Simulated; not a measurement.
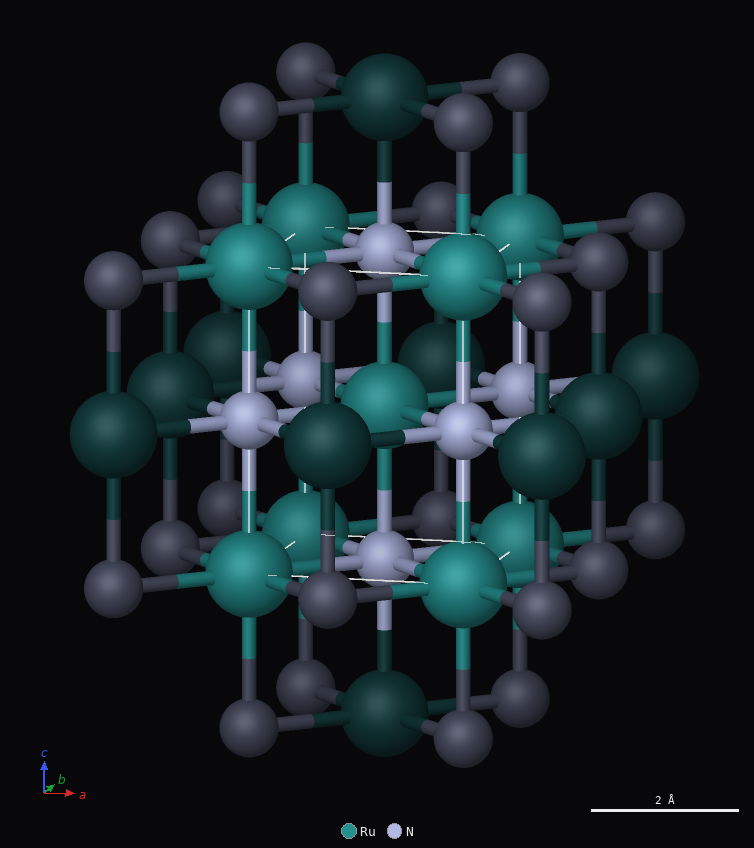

View slightly off an axis, drawn as a ball-and-stick model. One simulation cell is framed, with atoms on its boundary repeated. Neighbours across the faces are drawn wherever a bond reaches them, in fainter colours.

```xyz
4
Lattice="2.1421 2.1421 0.0000 -2.1421 2.1421 0.0000 0.0000 0.0000 4.2843" Properties=species:S:1:pos:R:3 pbc="T T T"
Ru    0.0000    0.0000    0.0000
Ru    0.0000    2.1421    2.1421
N     0.0000    0.0000    2.1421
N     0.0000    2.1421    0.0000
```

Calculation details: DFT, PAW plane waves, PBE; wavefunction cutoff 420 eV, k-points on a 6×6×4 grid, Fermi-Dirac smearing of 0.047 eV, collinear spins. The state is ferromagnetic.

Q: Predict the Bader charges.

A: Ru +1.13 e; N -1.13 e.

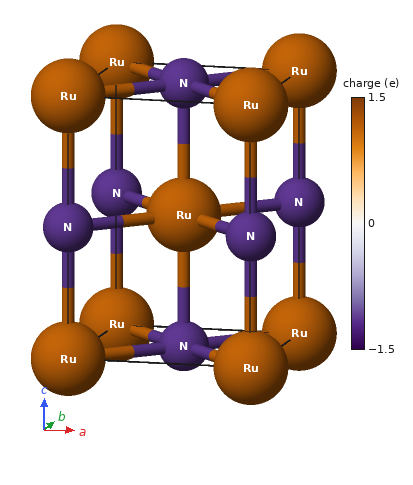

The atoms coloured by those charges.

The geometry is that of a generated cell, made by putting these elements into a known structure type (the compound may or may not exist in this form), without relaxation. It was run through an electronic-structure code as a DFT input.

At this level of theory the cell isn't at rest (compressed, at 6 GPa), so its distances can differ from those at equilibrium, the more so the softer the solid, and its magnetic state may change on relaxation.

Time and hardware: the run behind this (4 atoms in its input) needed 36 s on one thread (processor not recorded). The program was a development build.
